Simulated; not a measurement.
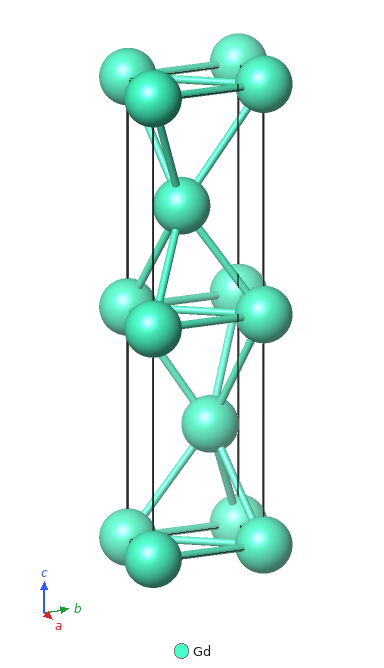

This ball-and-stick model is shown slightly off an axis. The outline marks the conventional unit cell. Cell: a = 3.66 Å, b = 3.66 Å, c = 11.83 Å, α = 90.00°, β = 90.00°, γ = 120.00°.

Provenance: a structure type filled with this element by a generator (whether the element takes this form wasn't checked). Earlier steps of the study may have refined or changed the cell and positions. It was run through an electronic-structure code as a DFT input.

Question: State composition, symmetry and coordination.

Answer: The element is gadolinium. Its lattice is primitive hexagonal, its space group P6_3mc (No. 186). The cell holds four atoms. The coordination shell of Gd holds twelve Gd at about 3.6 to 3.7 Å. The bonds build a three-dimensional framework.

Calculation details: unnamed code, DFT r2SCAN, scalar-relativistic, plane waves, PAW; a cutoff energy of 500 eV, 14×14×4 k-mesh, Gaussian smearing of 0.05 eV, collinear spins.

Question: Which atoms carry magnetic moments in this run, and how do they order?

Answer: The state reached is antiferromagnetic. Sizes: Gd 7.6 to 7.7 μB; net moment 0.0 μB in the run's cell of 4 atoms.

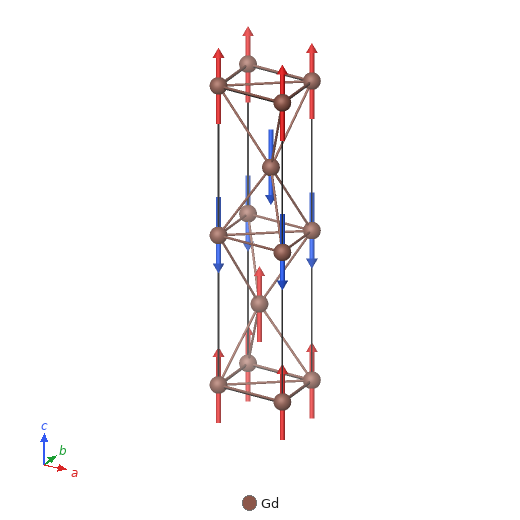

Site moments above 0.25 μB as arrows, small induced ones on non-metal atoms left out (red along the largest or up, blue against, purple across). The run's cell of 4 atoms is drawn.

Question: Does it come out as a metal, or with a gap?

Answer: No gap: in this calculation bands cross the Fermi level.

Question: Is this the optimised geometry for these settings?

Answer: Yes. All forces vanish to within 0.01 eV/Å. The pressure is 0.0 GPa, close to zero.

Time and hardware: the run behind this (4 atoms in its input, 2 SCF iterations) took 2.6 min of wall time on 4 threads (processor not recorded). The program was a development build.
